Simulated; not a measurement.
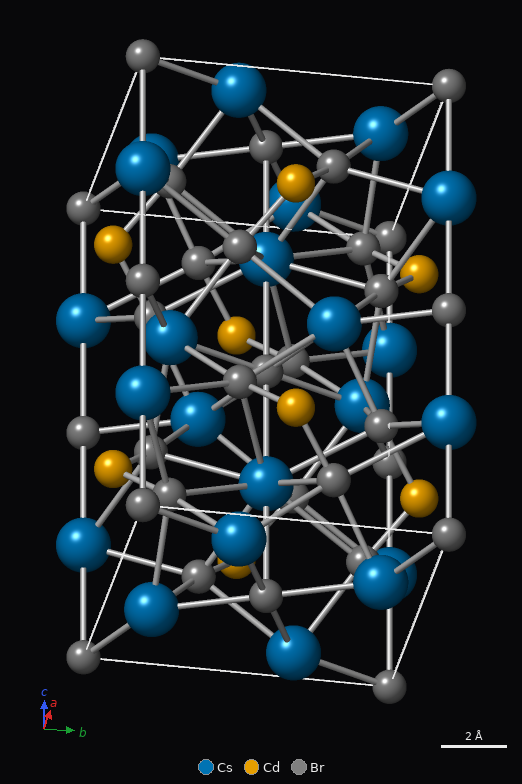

Structure drawing (ball-and-stick), viewed from a general direction. Lines trace the edges of the conventional unit cell.

Cell dimensions are a = 9.66 Å, b = 9.66 Å, c = 16.02 Å, α = 90.00°, β = 90.00°, γ = 90.00°.

Bonding distances used: Br–Cd up to 3.32 Å, Br–Cs up to 4.47 Å (cut-off distances).

The composition is Cs3CdBr5.

What are the crystal system and the lattice centring?

Answer. Body-centred tetragonal.

How do the bonded atoms link up through the crystal?

Answer. With all bonds counted the structure is a three-dimensional framework. Leaving out the bonds to Cs, what remains is separate CdBr4 groups.

The structure was taken from a structure as deposited in the Crystallography Open Database. The cell was then strained or its atoms displaced on purpose. It went into a calculation with the program.

Cost: the run behind this (18 atoms in its input) took 48 s (wall time) on 2 threads of Arm Neoverse V2, with a peak memory of 1.7 GiB. The host was shared, and the program was a development build.
